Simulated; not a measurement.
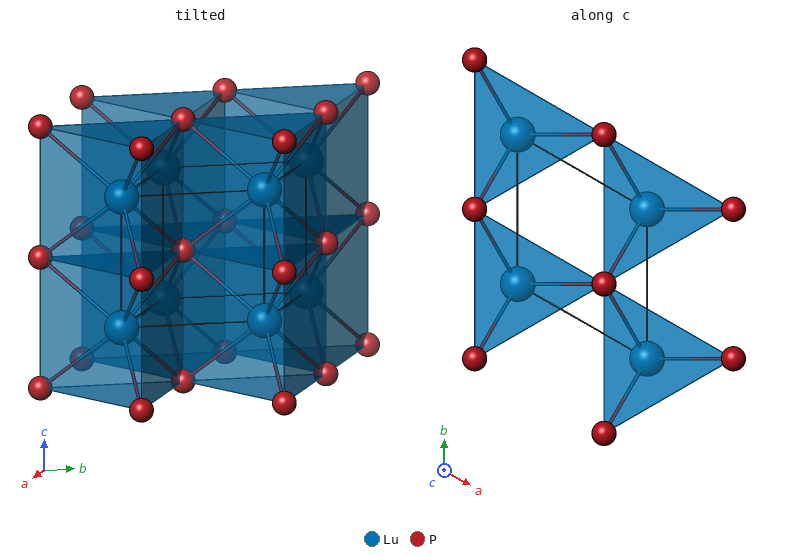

Figure: polyhedral view slightly off an axis and along the c axis. The wireframe shows the conventional unit cell. Some neighbours outside the box are added.

LuP, tungsten carbide (WC) type, space group P-6m2 (No. 187), a = 3.819 Å, b = 3.819 Å, c = 3.476 Å, α = 90.00°, β = 90.00°, γ = 120.00°. Starting structure: a structure type filled with these elements by a generator (whether the compound takes this form wasn't checked). Earlier steps of the study, as a rule a relaxation of our own, may have changed the cell and positions, so they can lie some per cent off the listed ones. It was run through an electronic-structure code as a DFT input.

This one geometry was computed with an electronic-structure code (DFT, plane waves, PAW) at four levels of theory: PBE with spin-orbit coupling, LDA, PBEsol and r2SCAN.

> Which level gives the highest pressure at this volume, and what does that say about its equilibrium volume?

Highest: PBE with spin-orbit coupling (-0.3 GPa) and r2SCAN (-0.5 GPa), which points to the largest equilibrium volume. Lowest, with the smallest volume: LDA (-5.9 GPa). Levels within 0.5 GPa of each other can't be told apart.

> How does the band gap change with the level of theory?

All levels give a metal.

> Collect the results in a table.

| level | cutoff (eV) | k-mesh of the run's cell | gap (eV) | pressure (GPa) |
| --- | --- | --- | --- | --- |
| PBE with spin-orbit coupling | 420 | 10×10×10 | metal | -0.3 |
| LDA | 420 | 10×10×10 | metal | -5.9 |
| PBEsol | 420 | 10×10×10 | metal | -3.4 |
| r2SCAN | 500 | 10×10×10 | metal | -0.5 |

Gaps are taken on the k-mesh or band path of each run.

Wall times with 2 atoms in the input: LDA single point, 4.3 s; PBEsol single point, 4.5 s; r2SCAN single point, 11 s; PBE single point with spin-orbit coupling, 25 s. They ran on 2 threads of Arm Neoverse V2. Launch command: `dft run input.yaml --threads 2 --pin off --max-ram 2662MiB --backend cpu --events-out ev --progress --plain --runs-dir out`. This isn't a like-for-like benchmark. The hosts were shared, and the program was a development build.
